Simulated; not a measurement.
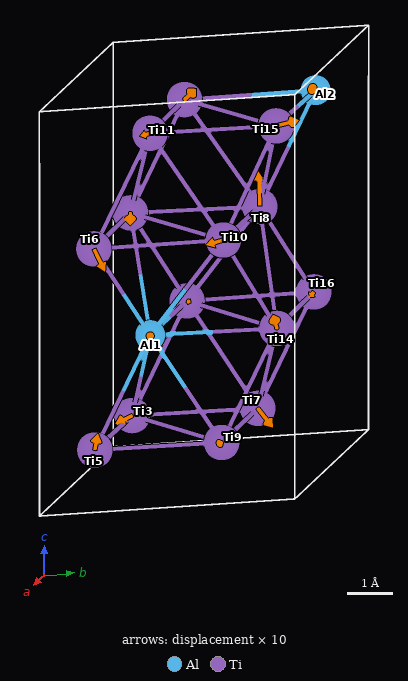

A relaxation of a crystal of Ti₇Al (a generated structure, set up in P1) (coarse preliminary run). The starting structure is drawn; orange arrows show the displacements (the part carried along by the change of the cell is left out), 10 times their true length.

The picture is a ball-and-stick view of the cell of the calculation, seen slightly off an axis.

Case: elements placed on the hcp lattice with unlike neighbours.

These are results of DFT PBE, scalar-relativistic, plane waves, PAW, not measurements. Set-up: plane-wave cutoff 420 eV; k-point mesh 3 × 3 × 2; occupations gaussian; smearing width 0.1 eV; mesh shifted by (0, 0, 0.5); no spin polarisation; cell and atoms relaxed; force threshold 0.04 eV/Å; at most 50 steps.

### Which element moves most?

Titanium: up to 0.081 Å, against 0.037 Å for aluminium.

### What happened in the run?

Over 2 accepted moves (4 points after the start) the energy falls by 8.1 meV per atom. Largest force component: 0.5 eV/Å at the start, 0.017 eV/Å at the end. Pressure: −0.79 GPa at the start and −0.10 GPa at the end. The line search rejected the trial step at point 1 of the run, counted from 0. At 1 point the geometry stayed and the basis and grid were re-selected for the new cell (energy shift of less than 0.05 meV per atom at most each time). A Ti atom moves most relative to the cell: 0.081 Å roughly along [−1 0 3]. Largest moves by element: Ti 0.081 Å, Al 0.037 Å. Cell: a = b unchanged at 5.844 Å, c 9.351 → 9.294 Å (−0.6 %). Volume −0.7 %. Near-neighbour distances that change, for instance: Ti–Ti 2.872 → 2.959 Å, Ti–Ti 2.973 → 2.886 Å, Ti–Ti 2.934 → 2.854 Å, Al–Ti 2.908 → 2.829 Å. Within 0.06 Å the space group is P1 at the start and Fmm2 at the end; at a tighter tolerance it can be lower.

Time and hardware: the PBE cell relaxation behind this (16 atoms in its input) took 43 s of wall time on 4 threads of Intel Xeon Platinum 8375C (Ice Lake), with a peak memory of 0.97 GiB. Command: `dft run input.yaml --threads 4 --pin off --max-ram 9216MiB --backend cpu --events-out ev --progress --plain --runs-dir out`. The host was shared with other jobs. The program was a development build.
